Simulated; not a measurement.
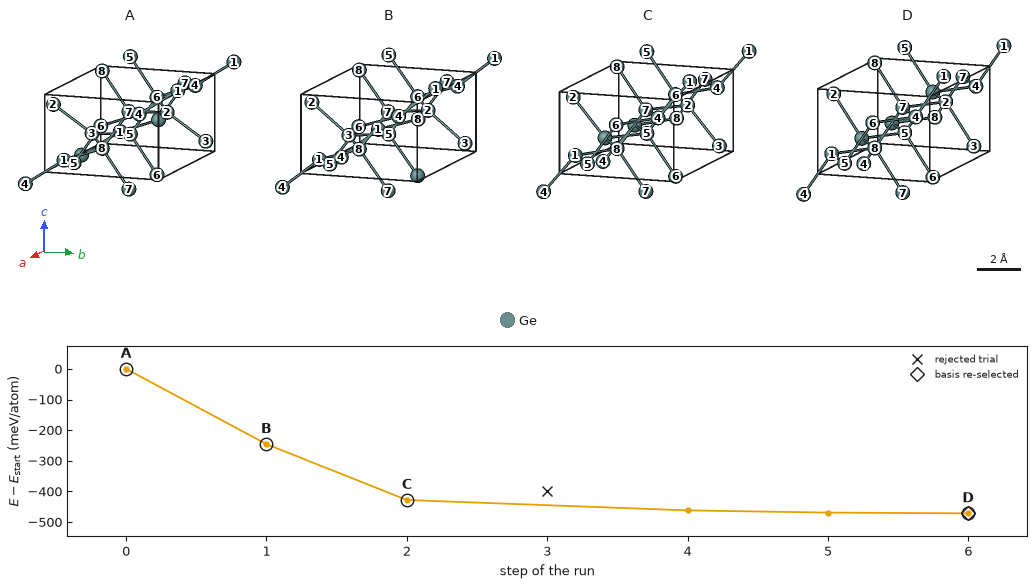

Frames of a relaxation of a crystal of Ge (a generated structure, set up in Pmna) (coarse preliminary run), marked on the history of the run. A ball-and-stick model of the cell of the calculation, seen slightly off an axis.

The calculation used DFT PBE, scalar-relativistic, plane waves, PAW. (plane-wave cutoff 420 eV; k-point mesh 2 × 4 × 4; occupations gaussian; smearing width 0.1 eV; no spin polarisation; cell and atoms relaxed; force threshold 0.04 eV/Å; at most 70 steps)

Describe the path.

Answer. The energy falls by 471 meV per atom in 4 accepted moves (6 points after the start). Largest force component: 1.3 eV/Å at the start, 0.0019 eV/Å at the end. Pressure: 17.16 GPa at the start and 0.32 GPa at the end. The line search rejected the trial step at point 3 of the run, counted from 0. The SCF was repeated once at an unchanged geometry on a basis and grid sized afresh for the cell, which shifted the energy by 2.5 meV per atom at most. The largest moves relative to the cell, 0.42 Å, are those of Ge1, Ge2, Ge3 and Ge4. Ge2 goes along [0 1 2]. Cell: a 7.680 → 8.230 Å (+7.2 %), b 5.749 → 5.662 Å (−1.5 %), c 3.743 → 4.109 Å (+9.8 %). Volume +15.9 %. Some distances before and after: Ge1–Ge4 3.153 → 2.496 Å, Ge1–Ge5 2.299 → 2.496 Å, Ge1–Ge4 (another image) 2.326 → 2.496 Å. New near contacts form: Ge1–Ge4 (3.15 → 2.50 Å), Ge2–Ge3 (3.15 → 2.50 Å). Bond angles that change, for instance: Ge3–Ge2–Ge6 121.3° → 108.8°, Ge2–Ge6–Ge5 101.8° → 108.8°, Ge2–Ge6–Ge5 114.7° → 108.8°. The space group (tolerance 0.01 Å) goes from Pmna (No. 53) to I4_1/amd (No. 141). Energy changes below include the shifts from bases selected anew. From step 0 to 1: Ge atoms move most (0.11 Å), volume +9.2 %, energy −246 meV per atom. From step 1 to 2: Ge atoms move most (0.21 Å), volume +2.7 %, energy −182 meV per atom. From step 2 to 6: Ge atoms move most (0.10 Å), volume +3.3 %, energy −43.6 meV per atom.

Run time: the PBE cell relaxation behind this (8 atoms in its input) needed 1.9 min of wall time on one thread of Arm Neoverse V1, with a peak memory of 0.51 GiB. The command was `dft run input.yaml --threads 1 --pin off --max-ram 2560MiB --backend cpu --events-out ev --progress --plain --runs-dir out`. The host was shared with other jobs. The program was a development build.
